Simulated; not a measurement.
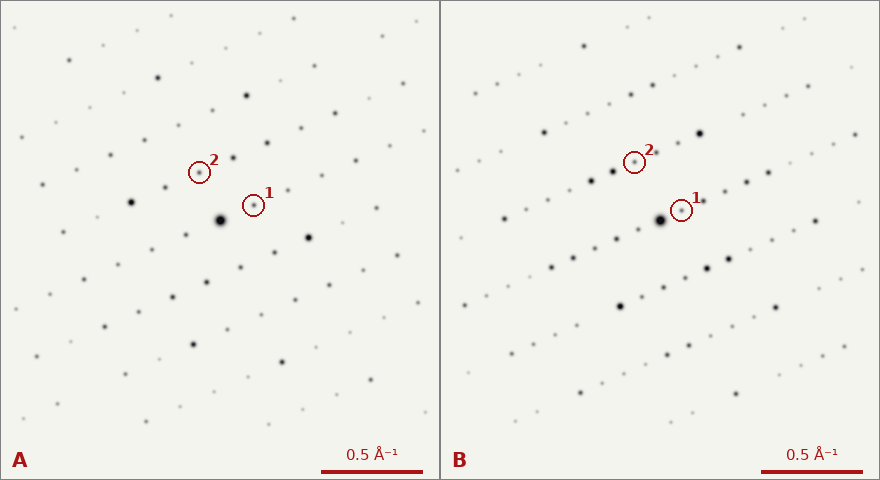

Kinematic electron diffraction patterns (120 kV, B = 0.5 Å², same scale) along [010] of the run's own cell, for the start and the end of one relaxation of Mg2Si3 with the program, DFT PBE, scalar-relativistic, plane waves, PAW. k mesh 12×12×8. The start is a generated model structure, and the relaxation ends in the nearest stationary point of its symmetry, not necessarily the ground state. Spot 1 is 0 0 -1 and spot 2 is -1 0 0 in both.

Start structure:

```
Mg Si
1.0
     4.50728    0.00000    0.00000
    -2.25364    3.90342    0.00000
     0.00000    0.00000    5.44213
Mg Si
2 3
Direct
  0.33333 0.66667 0.13800
  0.66667 0.33333 0.86200
  0.00000 0.00000 0.00000
  0.33333 0.66667 0.62500
  0.66667 0.33333 0.37500
```

Which pattern belongs to the start structure, and which to the relaxed one?

Answer. A is the start: its cell gives d(1) = 5.442 Å, d(2) = 3.903 Å and an angle of 90.0°. B is the relaxed structure, with d(1) = 8.526 Å (+56.7 %), d(2) = 3.190 Å (-18.3 %) and 90.0°.

Name reflections whose intensity changes strongly on relaxation.

Answer. 1 0 4, 2 0 -4 fade out of sight; 1 0 -5 comes into sight; 1 0 3 goes from 5.5 to 100 % of the strongest spot; 2 0 -3 goes from 2.8 to 31 % of the strongest spot; 0 0 5 goes from 2.1 to 23 % of the strongest spot.

Summarise the relaxation behind the change.

Answer. The volume changed by +4.6 % to 20.04 Å³ an atom; with the mean shift removed, the atoms moved by up to 0.64 Å relative to the cell; the space group stayed P-3m1 (No. 164); the free energy fell by 230 meV an atom. Relaxed cell: a = 3.684 Å, b = 3.684 Å, c = 8.526 Å, α = 90.00°, β = 90.00°, γ = 120.00°.

The PBE cell relaxation behind this (5 atoms in its input) took 6.6 min of wall time on one thread of Arm Neoverse V1, with a peak memory of 0.49 GiB. Launch command: `dft run input.yaml --threads 1 --pin off --max-ram 2560MiB --backend cpu --events-out ev --progress --plain --runs-dir out`. The host was shared, so the time is rough. The program was a development build.
